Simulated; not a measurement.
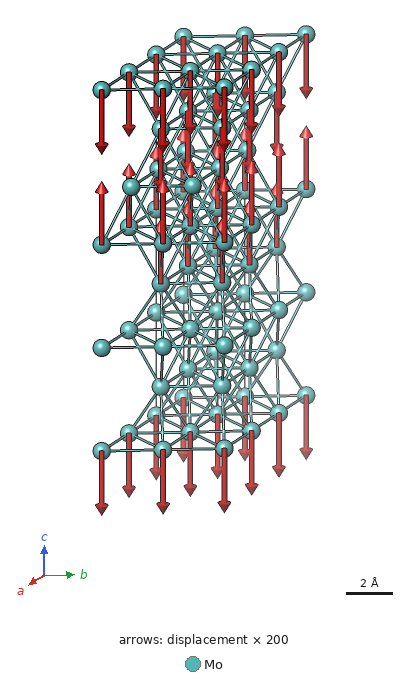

A relaxation of solid Mo (a generated structure, set up in P-3m1). The starting structure is drawn; red arrows show the displacements (the part carried along by the change of the cell is left out), magnified 200 times.

Style: ball-and-stick. Shown: the cell of the calculation, repeated 3 × 2 × 1 with one cell outlined, slightly off an axis.

Case: stacking ABABACB.

The calculation used an electronic-structure code, DFT PBEsol, scalar-relativistic, plane waves, PAW.

The input:
```yaml
crystal:
  lattice:
    - [2.7300657465, 0.0, 0.0]
    - [-1.3650328733, 2.3643062905, 0.0]
    - [0.0, 0.0, 16.936194994]
  atoms:
    - { symbol: Mo, position: [0.0, 0.0, 0.0] }
    - { symbol: Mo, position: [0.3333333333, 0.6666666667, 0.1428571429] }
    - { symbol: Mo, position: [0.0, 0.0, 0.2857142857] }
    - { symbol: Mo, position: [0.3333333333, 0.6666666667, 0.4285714286] }
    - { symbol: Mo, position: [0.0, 0.0, 0.5714285714] }
    - { symbol: Mo, position: [0.6666666667, 0.3333333333, 0.7142857143] }
    - { symbol: Mo, position: [0.3333333333, 0.6666666667, 0.8571428571] }
basis:
  ecutwfc: 420
kpoints:
  mp_grid: { grid: [18, 18, 3] }
hamiltonian:
  xc: pbesol
scf:
  occupations: { method: gaussian, width: 0.1 }
output:
  forces: true
  stress: true
  eigenvalues: true
  populations: true
relax:
  adjacent_minimum: "off"
  f_tol: 0.01
  max_steps: 45
  cell: { stress_tol: 0.05 }
```

Command:
```bash
dft run input.yaml --threads 1 --pin off --max-ram 2560MiB --backend cpu --events-out ev --progress --plain --runs-dir out
```

Question: Describe the change and its energy.

Answer: The largest moves relative to the cell, 0.015 Å, are those of Mo1, Mo4, Mo5 and Mo7. Mo4 goes along +c. The drawn cell changes as follows: a = b 2.730 → 2.739 Å (+0.3 %), c 16.936 → 16.795 Å (−0.8 %); the volume changes by −0.2 %. Among the contacts that change: Mo5–Mo6 2.888 → 2.861 Å, Mo1–Mo7 2.888 → 2.873 Å, Mo1–Mo1 2.730 → 2.739 Å. The space group stays P-3m1 (No. 164). After 4 accepted moves (5 points after the start) the energy has fallen by 8.0 meV per cell of the calculation. Largest force component: 0.068 eV/Å at the start, 0.00077 eV/Å at the end. The pressure goes from −0.05 to 0.00 GPa. At 1 point the geometry stayed and the basis and grid were re-selected for the new cell (energy shift of less than 0.05 meV per cell of the calculation at most each time).

Cost: the PBEsol cell relaxation behind this (7 atoms in its input) took 68 s (wall time) on one thread of AMD EPYC 9R45 (Zen 5), with a peak memory of 0.76 GiB. The host was shared with other jobs. The program was a development build.
